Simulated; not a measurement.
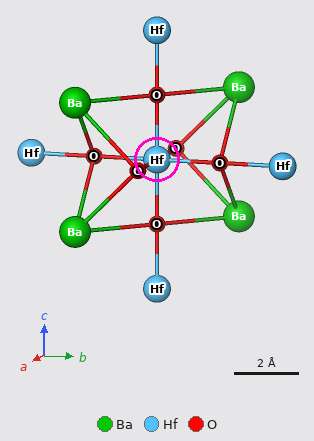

Perfect BaHfO3. The picture is a ball-and-stick view of the atoms within 4.6 Å of one point, in a slice 4.2 Å thick across the line of sight, seen slightly off an axis.

Computed with an electronic-structure code, DFT, PBEsol, PAW, plane waves. Settings: plane-wave cutoff 420 eV; k-point mesh 1 × 1 × 1; mesh shifted by (0.25, 0.25, 0.25); no spin polarisation. Fermi-Dirac smearing of 0.01 eV. The axes drawn are those of the host's conventional cell.

A hafnium atom is replaced by cadmium at the ringed place, in charge state 0. The supercell has 40 sites, and the atoms are relaxed at the host's cell.

### Predict the relaxed surroundings of the defect.

In the host the Hf atom has 6 O at 2.08 Å; the Cd atom ends with 6 O at 2.15 to 2.16 Å. Of the host's atoms, an oxygen atom moves furthest from its site, by 0.25 Å.

The relaxed defect, seen from the same direction:

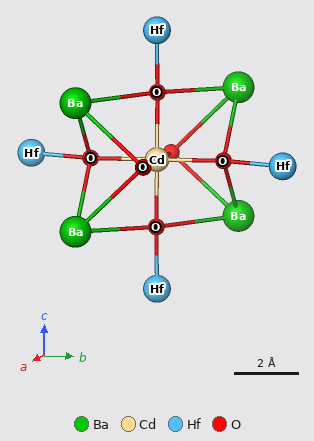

Limits of the set-up: the periodic images lie only 8.3 Å apart, so the values are limited by the cell's size.

Run time: the PBEsol relaxation behind this (40 atoms in its input) took 42 s (wall time) on 7 threads of Arm Neoverse V2. Launch command: `dft run in.yaml --threads 7 --pin off --max-ram 13300MiB --runs-dir r --events-out ev --progress --plain`. The machine was shared, so the time is rough. The program was a development build.
